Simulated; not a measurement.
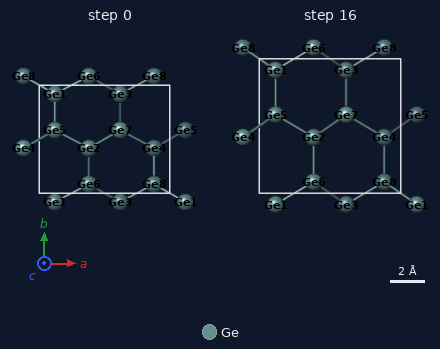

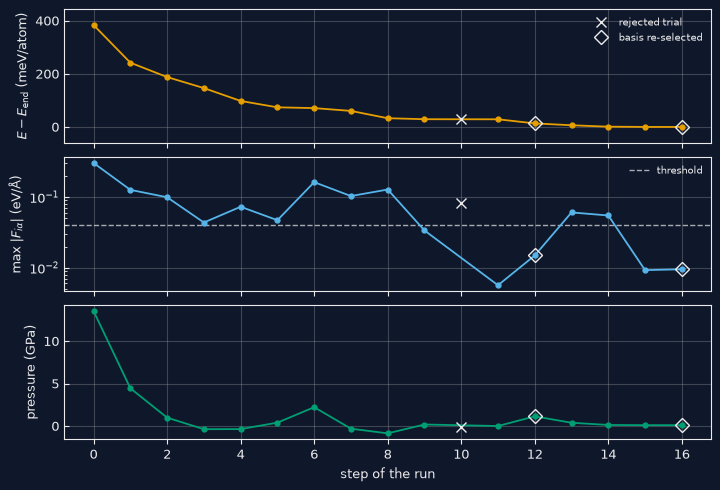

First and last geometry of a relaxation of a crystal of Ge (a generated structure, set up in Pnna) (coarse preliminary run), with the history of the run. A ball-and-stick model of the cell of the calculation, seen along the c axis.

All numbers below come from an electronic-structure code, DFT PBE, scalar-relativistic, plane waves, PAW.

Input
```yaml
crystal:
  lattice:
    - [7.80706264, 0.0, 0.0]
    - [0.0, 6.46219039, 0.0]
    - [0.0, 0.0, 3.26764489]
  atoms:
    - { symbol: Ge, position: [0.12006218, 0.91682611, 0.6253348] }
    - { symbol: Ge, position: [0.37993782, 0.41682611, 0.8746652] }
    - { symbol: Ge, position: [0.62006218, 0.91682611, 0.3746652] }
    - { symbol: Ge, position: [0.87993782, 0.41682611, 0.1253348] }
    - { symbol: Ge, position: [0.12006218, 0.58317389, 0.8746652] }
    - { symbol: Ge, position: [0.37993782, 0.08317389, 0.6253348] }
    - { symbol: Ge, position: [0.62006218, 0.58317389, 0.1253348] }
    - { symbol: Ge, position: [0.87993782, 0.08317389, 0.3746652] }
basis:
  ecutwfc: 420
kpoints:
  mp_grid: { grid: [2, 4, 6] }
hamiltonian:
  xc: pbe
scf:
  occupations: { method: gaussian, width: 0.1 }
  lower_state_search: "off"
output:
  forces: true
  stress: true
  eigenvalues: true
relax:
  adjacent_minimum: "off"
  f_tol: 0.04
  max_steps: 70
  cell: { stress_tol: 0.4 }
```

Command:
```bash
dft run input.yaml --threads 1 --pin off --max-ram 2560MiB --backend cpu --events-out ev --progress --plain --runs-dir out
```

Read the history and describe the run.

It converged. Over 13 accepted moves (16 points after the start) the energy falls by 384 meV per atom. The largest force component goes from 0.31 to 0.0095 eV/Å. The pressure goes from 13.54 to 0.10 GPa. The line search rejected the trial step at point 10 of the run, counted from 0. At 2 points the geometry stayed and the basis and grid were re-selected for the new cell (energy shift of 15.4 meV per atom at most each time). The largest moves relative to the cell, 0.35 Å, are those of 8 atoms (Ge1, Ge2, Ge3, Ge4 and others). Ge5 goes roughly along −c. The volume changes by +13.9 %, with a 7.807 → 8.455 Å (+8.3 %), b 6.462 → 8.041 Å (+24.4 %), c 3.268 → 2.763 Å (−15.5 %). Near-neighbour distances that change, for instance: Ge1–Ge8 3.266 → 2.740 Å, Ge1–Ge1 3.268 → 2.763 Å, Ge1–Ge8 (another image) 2.311 → 2.740 Å, Ge1–Ge5 2.305 → 2.675 Å. Among the angles between lasting bonds that change: Ge5–Ge2–Ge7 119.9° → 111.3°, Ge6–Ge2–Ge7 124.1° → 119.4°, Ge5–Ge2–Ge6 116.0° → 120.5°. The space group (tolerance 0.01 Å) goes from Pnna (No. 52) to Cmcm (No. 63). Cost: 6.1 min on 1 thread of Arm Neoverse V1, on a shared host, peak memory 0.55 GiB.

| step | E − E(0), meV/atom | largest force component, eV/Å | pressure, GPa | volume, Å³/atom | note |
| --- | --- | --- | --- | --- | --- |
| 0 | 0.00 | 0.3052 | 13.54 | 20.607 |  |
| 1 | -141.70 | 0.1270 | 4.45 | 23.113 |  |
| 2 | -195.87 | 0.0999 | 0.99 | 23.915 |  |
| 3 | -237.41 | 0.0438 | -0.37 | 23.807 |  |
| 4 | -285.83 | 0.0732 | -0.36 | 23.317 |  |
| 5 | -309.87 | 0.0472 | 0.40 | 22.776 |  |
| 6 | -312.81 | 0.1632 | 2.22 | 22.372 |  |
| 7 | -323.35 | 0.1038 | -0.31 | 23.303 |  |
| 8 | -350.88 | 0.1284 | -0.86 | 23.237 |  |
| 9 | -354.63 | 0.0338 | 0.18 | 22.855 |  |
| 10 | -354.55 | 0.0840 | -0.12 | 22.921 | rejected |
| 11 | -354.97 | 0.0057 | 0.00 | 22.894 |  |
| 12 | -370.36 | 0.0150 | 1.14 | 22.894 | same geometry, new basis |
| 13 | -377.42 | 0.0609 | 0.39 | 23.286 |  |
| 14 | -382.73 | 0.0551 | 0.13 | 23.495 |  |
| 15 | -383.62 | 0.0093 | 0.10 | 23.478 |  |
| 16 | -383.76 | 0.0095 | 0.10 | 23.478 | same geometry, new basis |

Limits of the set-up: the k-point mesh may be coarse for a cell with partly filled bands.
